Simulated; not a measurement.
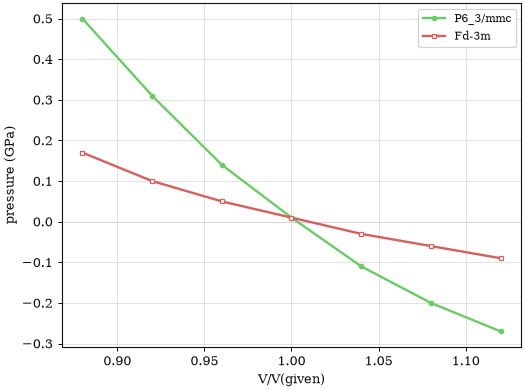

The picture above shows the pressure against V/V(given), with one curve for each structure, for K.

How it was computed, with an electronic-structure code: plane-wave DFT, scalar-relativistic PAW made under PBE with cores redone for the functional, no dispersion; the given relaxed cell is scaled uniformly, energy at zero smearing counts from the unscaled cell, pressure at the given Fermi-Dirac smearing is positive in compression. Level: revPBE, no spin polarisation.

```tsv
setting	value
wave cutoff	420 eV
smearing width	0.1 eV
```

Settings that differ: P6_3/mmc: k mesh 9×9×3; Fd-3m: k mesh 6×6×6; V(given) differs: P6_3/mmc 80.02 Å³/atom, Fd-3m 122.18 Å³/atom.

Order the curves by fitted bulk modulus, smallest first.

Fd-3m 1.02, P6_3/mmc 3.09 GPa.

For P6_3/mmc: how does the pressure vary with V/V(given)?

It falls from 0.50 GPa at V/V(given) 0.88 to −0.27 GPa at 1.12, and changes sign near 1.00.

Run times: 14 timed runs behind this (revPBE equation of state; inputs of 2 to 4 atoms) needed 1.1 to 4.6 s of wall time each (median 2.1 s), on 2 threads of Arm Neoverse V2 or Intel Xeon Platinum 8488C (Sapphire Rapids). The hosts were shared, so the times are rough. The program was a development build.
